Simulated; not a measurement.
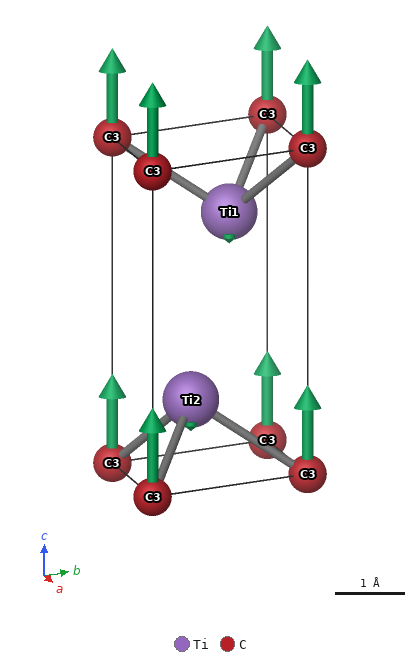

Normal modes of a crystal of Ti$_{2}$C (a generated structure), at the zone centre. The optical levels lie at 249 (×2), 336, 579, 628 (×2) cm⁻¹. One mode is drawn. The green arrows give the relative displacements of the atoms. A ball-and-stick model of the cell of the calculation, seen slightly off an axis.

Computed with DFT PBE+D3(BJ), scalar-relativistic, plane waves, PAW. Set-up: plane-wave cutoff 420 eV; k-point mesh 18 × 18 × 10; occupations fermi dirac; smearing width 0.15 eV; no spin polarisation.

The frequencies depend somewhat on the k-mesh and the smearing.

Question: Which of these frequencies is the drawn mode's?

Answer: The level at 579 cm⁻¹. This is the A₂u mode, optical level 3 of 4, counted from below, infrared-active by symmetry. The C sublattice moves against the Ti sublattice, along c; the kinetic energy is shared as C 89 %, Ti 11 %. The crystal is a metal, so free carriers screen the infrared response.

Timing: the PBE+D3(BJ) phonon run behind this took 5.5 min on one thread of Arm Neoverse V1, with a peak memory of 2 GiB. Command: `dft run input.yaml --threads 1 --pin off --max-ram 3072MiB --backend cpu --events-out ev --progress --plain --runs-dir out`. The host was shared, so the time is rough. The program was a development build.
